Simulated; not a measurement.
System: InSe (a slab or sheet, periodic in two directions).

The given structure:
```yaml
crystal:
  lattice:
    - [4.02700, 0.00000, 0.00000]
    - [-2.01350, 3.48750, 0.00000]
    - [0.00000, 0.00000, 34.00000]
  atoms:
    - { symbol: In, position: [0.00000, 0.00000, 0.54111] }
    - { symbol: In, position: [0.00000, 0.00000, 0.45889] }
    - { symbol: Se, position: [0.33333, 0.66667, 0.57921] }
    - { symbol: Se, position: [0.33333, 0.66667, 0.42079] }
```

Calculation: a free-standing sheet under strain in its plane, atoms relaxed at each strain, energy counts from the given unstrained cell, the sheet is isolated along c, plane waves with PAW datasets, Γ-centred k mesh. Level: PBE with D3(BJ), no spin polarisation.

- wave cutoff: 420 eV
- k mesh: 12×12×1
- occupations: Gaussian
- smearing width: 0.02 eV
- boundary: isolated
- strain kind: biaxial

What does the calculation give for the energy change against strain? The strain takes the values −4, −2, 0, 2, 4, 7 %.

The energy rises on both sides of the starting structure, which is therefore the lowest of these points. The energy change is 102 meV/cell at strain −4 % and 247 meV/cell at 7 %; the lowest computed point is at strain 0 % (0 meV/cell), and no other minimum shows among the points.

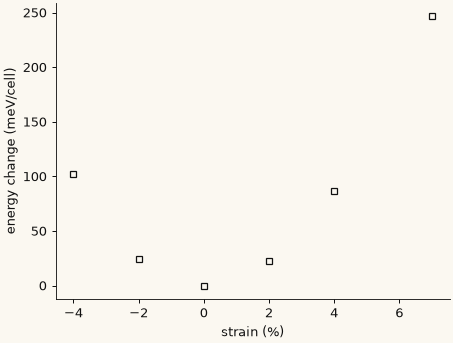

Note: a crossing between the sampled k points may be missed; xc potential rough in thin density.

Wall times with 4 atoms in the input: PBE+D3(BJ) cell relaxation, 35 s on 2 threads of Intel Xeon Platinum 8488C (Sapphire Rapids); PBE+D3(BJ) relaxation (5 runs), 77 s to 2.4 min each on 2 threads of Intel Xeon Platinum 8259CL (Skylake/Cascade Lake). This isn't a like-for-like benchmark. The hosts were shared with other jobs. The program was a development build.
